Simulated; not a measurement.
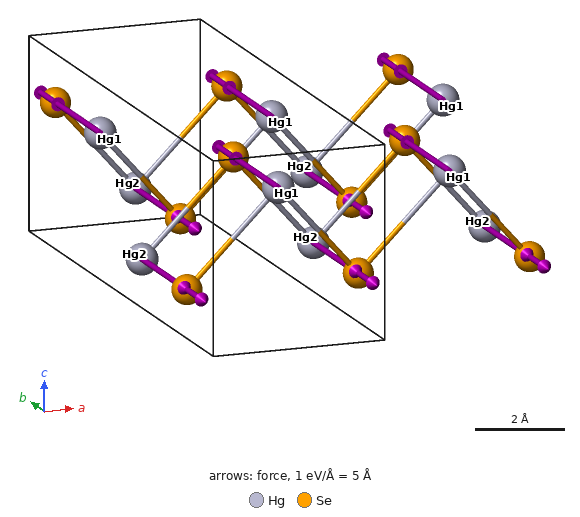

Starting geometry of crystalline HgSe (built on the TlCl-63 type type) with the computed forces as purple arrows. The picture is a ball-and-stick view of the conventional cell (2 times the calculation's cell), repeated 2 × 1 × 1 with one cell outlined, seen slightly off an axis. Lengths and directions refer to the drawn axes.

All numbers below come from an electronic-structure code, DFT, PBEsol, plane waves, PAW. Set-up: plane-wave cutoff 420 eV; k-point mesh 6 × 6 × 6; occupations fermi dirac; smearing width 0.03 eV; no spin polarisation; cell and atoms relaxed; force threshold 0.01 eV/Å; at most 120 steps.

> Is this structure relaxed? If not, where do the atoms go?

It isn't relaxed: the largest force vector, on Hg atoms, is 0.60 eV/Å. The atoms end up moving mostly along the starting forces (cosine between the two patterns 1.00). The largest moves relative to the cell, 0.48 Å, are those of Hg atoms. By element the largest moves are Hg 0.48 Å, Se 0.24 Å. The drawn cell changes as follows: a 4.136 → 3.845 Å (−7.0 %), b 11.833 → 12.911 Å (+9.1 %), c 4.567 → 3.907 Å (−14.5 %); the volume changes by −13.2 %. Near-neighbour distances that change, for instance: Hg–Se 3.102 → 2.760 Å, Hg–Se 2.880 → 2.904 Å. Bond angles that change, for instance: Hg–Se–Hg 96.6° → 83.2°, Se–Hg–Se 83.4° → 96.8°, Hg–Se–Hg 94.8° → 90.1°. The space group stays Cmcm (No. 63). Over 9 accepted moves (10 points after the start) the energy falls by 303 meV per atom. The largest force component goes from 0.6 to 0.00068 eV/Å. Pressure: −8.14 GPa at the start and 0.00 GPa at the end. The SCF was repeated once at an unchanged geometry on a basis and grid sized afresh for the cell, which shifted the energy by 0.5 meV per atom at most. The run took 41 s on 2 threads of AMD EPYC 7R13 Processor (Zen 3) (shared host), peak memory 0.76 GiB.
